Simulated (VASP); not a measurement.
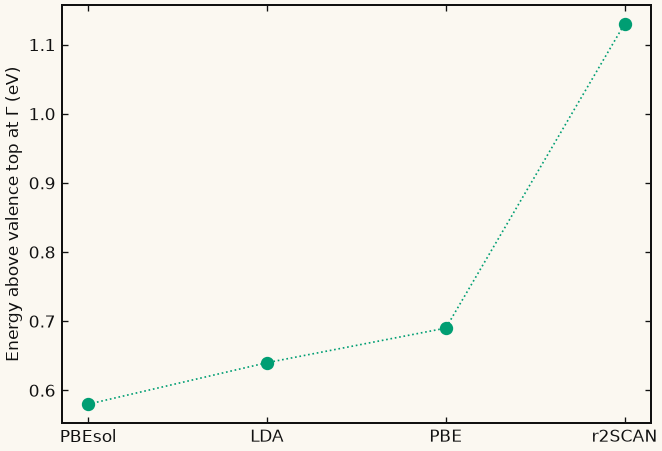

Lowest conduction level at Γ, counted from the valence-band top at Γ, by several methods on one cell of zincblende ZnO, space group F-43m (No. 216), 2 atoms in the primitive cell, relaxed with r2SCAN; cubic a = 4.553 Å. All runs are without spin-orbit coupling and carry no moments. The cell is at 7 GPa in PBE.

| method | program | Γ (eV) |
| --- | --- | --- |
| PBEsol | VASP | 0.58 |
| LDA | VASP | 0.64 |
| PBE | VASP | 0.69 |
| r2SCAN | VASP | 1.13 |

One method is left out: HSE06. Predict its row. It was run as: HSE06, VASP PAW recommended PBE set, 6×6×6 k mesh, 520 eV cutoff, Gaussian smearing of 0.01 eV (VASP).

Exact exchange opens the gap over the semilocal values shown, the highest of which is 1.13 eV (r2SCAN) at Γ. HSE06 gives 2.36 eV at Γ, which is +1.67 eV from PBE at Γ.

How do the methods rank at Γ?

From low to high: PBEsol 0.58, LDA 0.64, PBE 0.69, r2SCAN 1.13, HSE06 2.36 eV. Too close to rank are PBEsol against LDA (different potentials) and LDA against PBE (different potentials).

Settings. PBEsol: VASP PAW recommended PBE set, 10×10×10 k mesh, 520 eV cutoff, Gaussian smearing of 0.01 eV (VASP). LDA: VASP PAW recommended LDA set, 10×10×10 k mesh, 520 eV cutoff, Gaussian smearing of 0.01 eV (VASP). PBE: VASP PAW recommended PBE set, 10×10×10 k mesh, 520 eV cutoff, Fermi-Dirac smearing of 0.02 eV (VASP 6.6.1). r2SCAN: VASP PAW recommended PBE set, 10×10×10 k mesh, 520 eV cutoff, Gaussian smearing of 0.01 eV (VASP 6.6.1).

These are five of the 6 methods that were run on this cell. The usual form of ZnO is wurtzite. LDA, GGA and most meta-GGA functionals understate gaps. PBEsol, r2SCAN and HSE06: the PAW data sets were made with another functional. HSE06: the k mesh is thin for exact exchange.
